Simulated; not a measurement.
```
V O Ba
1.0
     3.94755    0.00000    0.00000
     0.00000    3.94755    0.00000
     0.00000    0.00000    3.94755
V O Ba
1 3 1
Direct
  0.00000 0.00000 0.00000
  0.50000 0.00000 0.00000
  0.00000 0.50000 0.00000
  0.00000 0.00000 0.50000
  0.50000 0.50000 0.50000
```

Space group Pm-3m; built by placing these elements on a known structure type; the SCF solution may not be the lowest one; the program warned that a starting moment wasn't kept; spin-polarised, but the moments vanished.

The calculation used DFT, PAW plane waves, PBE.

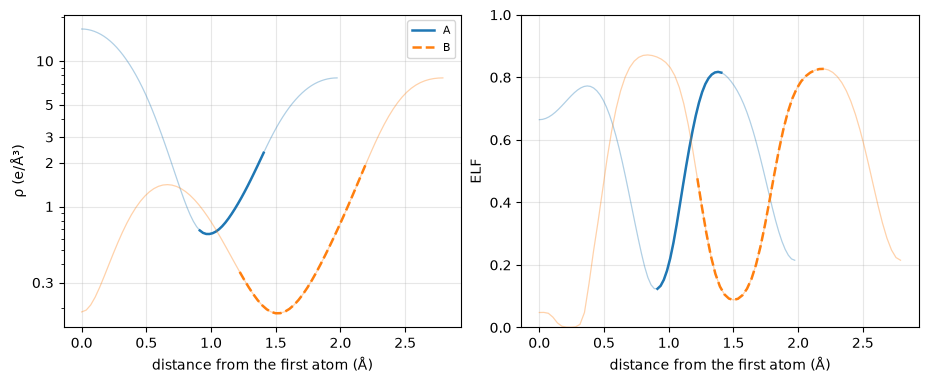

BaVO₃. Valence pseudo-density and ELF along straight lines between neighbouring atoms. Thin, pale parts lie inside the atomic spheres.

Core electrons are frozen (PAW), and the valence fields are smoothed inside the atomic spheres.

Which curve belongs to which contact (Ba–O and V–O)? The first atom named is at distance zero.

Curve A: V–O (1.97 Å): ρ at the midpoint is about 0.65 e/Å³; the ELF peaks at about 0.80 in the valence shell of O, 0.6 Å from its nucleus, and is about 0.20 at the midpoint; no localised pair shows between them. Curve B: Ba–O (2.79 Å): ρ is about 0.21 e/Å³ halfway; the ELF is about 0.15 at the midpoint (a closed-shell, largely ionic contact).

The run behind this (5 atoms in its input) took 56 s of wall time on 2 threads of Arm Neoverse V1, with a peak memory of 0.39 GiB. Launch command: `dft run input.yaml --threads 2 --pin off --max-ram 4096MiB --backend cpu --events-out ev --progress --plain --runs-dir out`. The host was shared, and the program was a development build.
